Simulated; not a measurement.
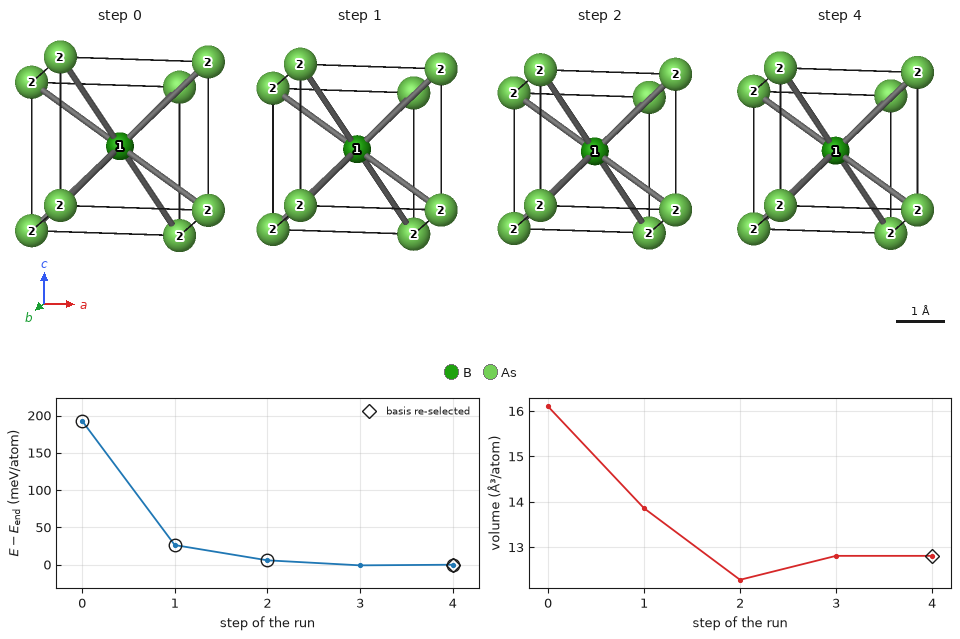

Frames of a relaxation of a crystal of BAs (a generated structure, set up in Pm-3m) (coarse preliminary run), marked on the history of the run. The picture is a ball-and-stick view of the cell of the calculation, seen from a free direction.

Method: DFT PBE, scalar-relativistic, plane waves, PAW. Set-up: plane-wave cutoff 420 eV; k-point mesh 6 × 6 × 6; occupations gaussian; smearing width 0.1 eV; no spin polarisation; cell and atoms relaxed; force threshold 0.04 eV/Å; at most 70 steps.

What happens along the run?

Answer. After 3 accepted moves (4 points after the start) the energy has fallen by 193 meV per atom. All forces vanish by symmetry, so only the cell relaxes. The pressure goes from −15.20 to −0.35 GPa. At 1 point the geometry stayed and the basis and grid were re-selected for the new cell (energy shift of 0.8 meV per atom at most each time). The atoms keep their places relative to the cell (all moves are under 0.005 Å). The drawn cell changes as follows: a = b = c 3.182 → 2.948 Å (−7.3 %); the volume changes by −20.4 %. Near-neighbour distances that change, for instance: B1–As2 2.755 → 2.553 Å. The space group stays Pm-3m (No. 221). The run took 23 s on 1 thread of Intel(R) Xeon(R) Processor @ 2.50GHz (Skylake/Cascade Lake) (shared host), peak memory 0.32 GiB. Energy changes below include the shifts from bases selected anew. From step 0 to 1: volume −13.9 %, energy −166 meV per atom. From step 1 to 2: volume −11.4 %, energy −20.5 meV per atom. From step 2 to 4: volume +4.3 %, energy −5.9 meV per atom.

| step | E − E(0), meV/atom | pressure, GPa | volume, Å³/atom | note |
| --- | --- | --- | --- | --- |
| 0 | 0.00 | -15.20 | 16.103 |  |
| 1 | -166.49 | -7.31 | 13.861 |  |
| 2 | -186.96 | 4.69 | 12.284 |  |
| 3 | -193.70 | -0.31 | 12.811 |  |
| 4 | -192.85 | -0.35 | 12.811 | same geometry, new basis |
